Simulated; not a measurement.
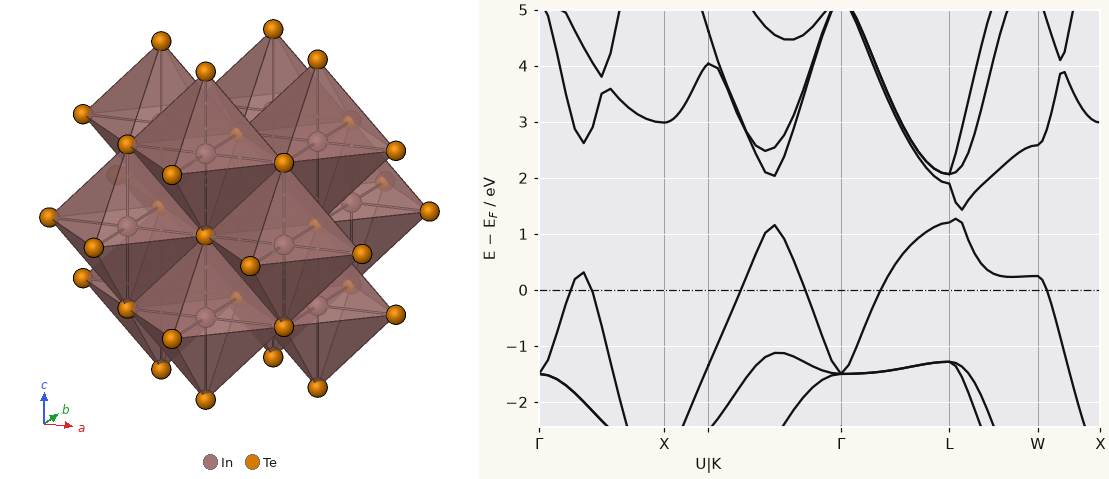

Write a caption that states what the plot shows.

Band structure of InTe, space group Fm-3m, 2 atoms in the cell, beside the structure. Level of theory: DFT PBE, scalar-relativistic, plane waves, PAW, no spin polarisation, 18×18×18 k mesh, 420 eV cutoff, Gaussian smearing of 0.1 eV. Energies are counted from the Fermi level.

A metal: 1 band crosses the Fermi level along this path. Bands cross the Fermi level on Γ–X, K–Γ, Γ–L and W–X, and not on X–U and L–W.

Cost: the PBE single point behind this (2 atoms in its input) needed 74 s of wall time on one thread of Arm Neoverse V2, with a peak memory of 0.93 GiB. The host was shared with other jobs. The program was a development build.
